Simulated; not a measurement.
W (Fmmm, No. 69): the geometry relaxed with DFT r2SCAN, scalar-relativistic, plane waves, PAW; the starting structure was generated, so it need not be a known form of this composition.

```
W
1.0
     3.06736    0.00000    0.00000
     0.00000    4.39804    0.00000
     0.00000    0.00000    9.91944
W
8
Direct
  0.50000 0.00000 0.36725
  0.00000 0.00000 0.13275
  0.50000 0.50000 0.86725
  0.00000 0.50000 0.63275
  0.00000 0.00000 0.86725
  0.50000 0.00000 0.63275
  0.00000 0.50000 0.36725
  0.50000 0.50000 0.13275
```

Q: What will a HAADF-like image along [110] show? Simulated incoherent Z contrast: every atom adds Z^1.7 spread by a probe of 1.30 Å full width; channelling and multiple scattering are left out. The probe carries 15 % of its weight in a tail 2.5 times as wide. The display is stretched by a gamma of 0.8; percentages refer to the linear signal. Shot noise was added.

A: The columns repeat on a centred rectangular net of 2.52 × 9.92 Å (plane group c2mm). All columns are alike (W). The shortest distance between visible columns is 2.52 Å in projection. Along the beam the structure repeats every 2.68 Å (by the cell; the image doesn't show it).

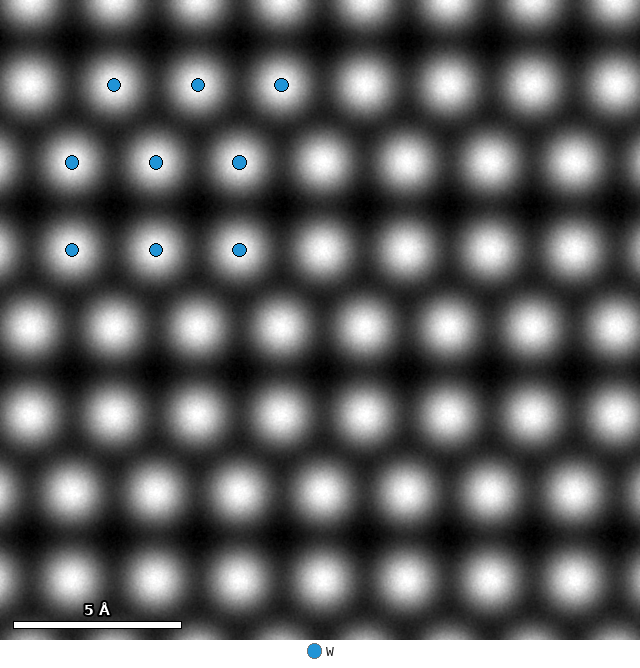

The simulated image, with the columns of the model marked in one corner.

Time and hardware: the r2SCAN cell relaxation behind this (2 atoms in its input) took 84 s (wall time) on 4 threads (processor not recorded). The program was a development build.
